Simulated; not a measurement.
# W₂Se: what the fields show

Input file:

```
crystal:
  lattice:
    - [1.5900852933, 0.9180361721, 5.9074144715]
    - [-1.5900852933, 0.9180361721, 5.9074144715]
    - [0.0, -1.8360723442, 5.9074144715]
  atoms:
    - { symbol: W, position: [0.7813762328, 0.7813762328, 0.7813762328] }
    - { symbol: W, position: [0.2186237672, 0.2186237672, 0.2186237672] }
    - { symbol: Se, position: [0.0, 0.0, 0.0] }
basis:
  ecutwfc: 420
kpoints:
  mp_grid: { grid: [12, 12, 12] }
  band_path:
    path:
      - [[0.0, 0.0, 0.0], [0.5, 0.5, 0.5], [0.81723305, 0.18276695, 0.5]]
      - [[0.5, -0.18276695, 0.18276695], [0.5, 0.0, 0.0], [0.0, 0.0, 0.0], [0.34138347, -0.34138347, 0.0]]
      - [[0.65861653, 0.0, 0.34138347], [0.5, 0.0, 0.5], [0.0, 0.0, 0.0]]
    npoints: 14
hamiltonian:
  xc: pbe
scf:
  occupations: { method: gaussian, width: 0.1 }
  n_extra_bands: 7
output:
  forces: true
  stress: true
  eigenvalues: true
  populations: true
  dos: { projected: true, de: 0.02, nscf_kmesh: { grid: [15, 15, 15] } }
  bader: true
  write_density: true
  write_potential: true
  elf: true
  volumetric_format: npy
```

Run with:

```sh
dft run input.yaml --threads 1 --pin off --max-ram 2560MiB --backend cpu --events-out ev --progress --plain --runs-dir out
```

Below, planes, directions and counts refer to the conventional cell (a = 3.18 Å, b = 3.18 Å, c = 17.72 Å, α = 90.00°, β = 90.00°, γ = 120.00°).

Space group R-3m; a generated structure, not necessarily the stable one.

Computed with an electronic-structure code, DFT PBE, scalar-relativistic, plane waves, PAW.

The density is the valence pseudo-density of a PAW calculation; it isn't the true density close to the nuclei.

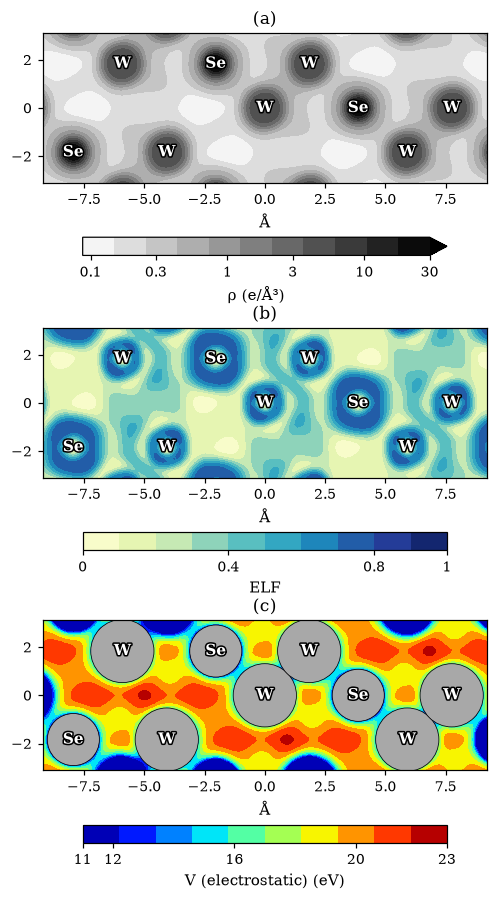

Figure 1. (a) valence pseudo-density; (b) electron localisation function; (c) electrostatic potential energy of an electron on the (110) plane of the conventional cell. Grey discs cover the atomic cores in the potential map.

Read the bonding off the picture.

Answer. The section cuts through W and Se sites.
W–W (2.60 Å): ρ is about 0.58 e/Å³ halfway; the ELF is about 0.50 at the midpoint.
W–Se (2.74 Å): ρ at the midpoint is about 0.35 e/Å³; the ELF is about 0.35 at the midpoint.
Between the atoms the lowest density in this plane is 0.09 e/Å³.
The features right at W lie inside the PAW spheres, where the map follows smoothed inner orbitals and isn't to be read closely.
Outside the cores the potential energy rises away from the atoms and is highest about 2.0 Å from the nearest atoms; its zero is arbitrary.

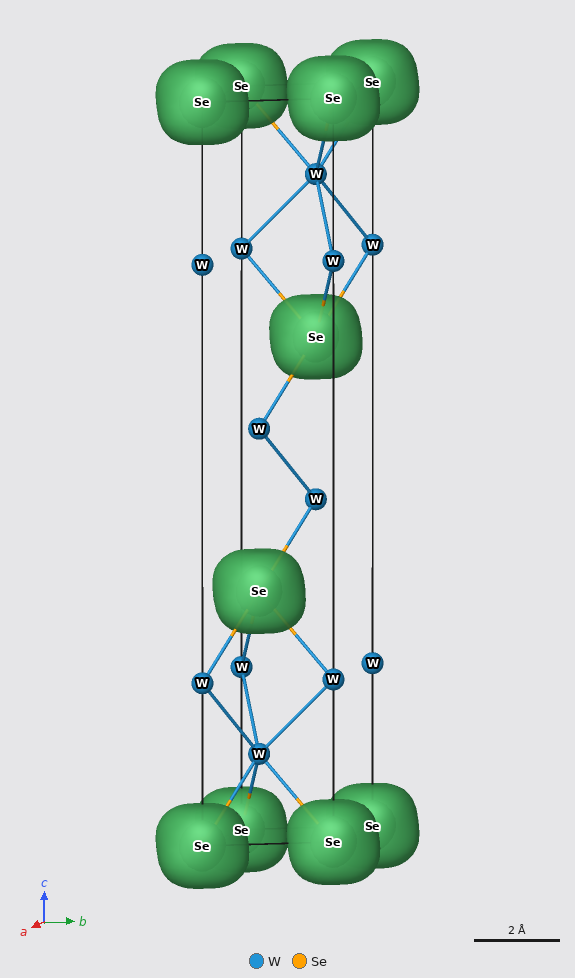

Figure 2. Isosurface of the electron localisation function at 0.65 (green), seen slightly off an axis. Only the valence region is drawn (cores and ρ < 0.01 e/Å³ removed). Sticks mark near contacts.

What do the ELF domains correspond to?

Answer. The ELF exceeds this value in three regions wrapped around Se (the valence shell of each), counted in one cell of 9 atoms. Regions shared between cells count once.

Metal or insulator at this level of theory?

Answer. It has no gap at the Fermi level in this calculation; for some compounds with open d or f shells that is a failure of the functional, or of the magnetic order tried, and not a property.

How much charge does the calculation move between the atoms?

Answer. Electrons move from W towards Se. Bader charges: W +0.37 and Se −0.74 e.

The PBE single point behind this (3 atoms in its input) took 70 s of wall time on one thread of Intel Xeon at 2.7 GHz, with a peak memory of 0.6 GiB. The host was shared, and the program was a development build.
